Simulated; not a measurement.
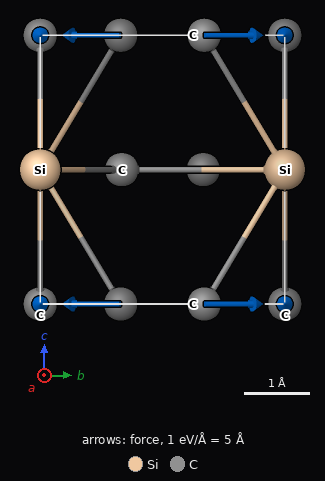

Starting geometry of a crystal of SiC$_{5}$ (a generated structure, set up in P-62m) (coarse preliminary run) with the computed forces as blue arrows. The picture is a ball-and-stick view of the cell of the calculation, seen along the a axis.

Level of theory: DFT PBE, scalar-relativistic, plane waves, PAW.

Input
```yaml
crystal:
  lattice:
    - [4.40566326, 0.0, 0.0]
    - [-2.20283163, 3.8154163, 0.0]
    - [0.0, 0.0, 4.19296508]
  atoms:
    - { symbol: Si, position: [0.0, 0.0, 0.5] }
    - { symbol: C, position: [0.33333333, 0.66666667, 0.5] }
    - { symbol: C, position: [0.0, 0.67079443, 0.0] }
    - { symbol: C, position: [0.67079443, 0.0, 0.0] }
    - { symbol: C, position: [0.32920557, 0.32920557, 0.0] }
    - { symbol: C, position: [0.66666667, 0.33333333, 0.5] }
basis:
  ecutwfc: 420
kpoints:
  mp_grid: { grid: [6, 6, 4] }
hamiltonian:
  xc: pbe
scf:
  occupations: { method: gaussian, width: 0.1 }
  lower_state_search: "off"
output:
  forces: true
  stress: true
  eigenvalues: true
relax:
  adjacent_minimum: "off"
  f_tol: 0.04
  max_steps: 70
  cell: { stress_tol: 0.4 }
```

Run as
```bash
dft run input.yaml --threads 1 --pin off --max-ram 2560MiB --backend cpu --events-out ev --progress --plain --runs-dir out
```

**Is this structure relaxed? If not, where do the atoms go?**

It isn't relaxed: the largest force vector, on C atoms, is 0.22 eV/Å. The atoms end up moving mostly along the starting forces (cosine between the two patterns 1.00). Over 31 accepted moves (38 points after the start) the energy falls by 1109 meV per atom. The largest force component goes from 0.22 to 0.001 eV/Å. The pressure goes from −29.01 to 0.04 GPa. The line search rejected the trial steps at points 7, 29 of the run, counted from 0. At 5 points the geometry stayed and the basis and grid were re-selected for the new cell (energy shift of 16.6 meV per atom at most each time). The largest moves relative to the cell, 0.37 Å, are those of C3, C4 and C5. C4 goes along +a. Si stays in place. Cell: a = b 4.406 → 3.585 Å (−18.6 %), c 4.193 → 7.436 Å (+77.4 %). Volume +17.4 %. Near-neighbour distances that change, for instance: Si1–C3 2.549 → 3.805 Å, C3–C4 2.512 → 1.399 Å, C2–C6 2.544 → 2.070 Å, Si1–C2 2.544 → 2.070 Å. New near contacts form: C3–C4 (2.51 → 1.40 Å), C3–C5 (2.51 → 1.40 Å), C4–C5 (2.51 → 1.40 Å). The space group stays P-62m (No. 189). Cost: 2.5 min on 1 thread of Intel(R) Xeon(R) Processor @ 2.70GHz, with other jobs on the host, peak memory 0.37 GiB.

Limits of the set-up: the k-point mesh may be coarse for a cell with partly filled bands.
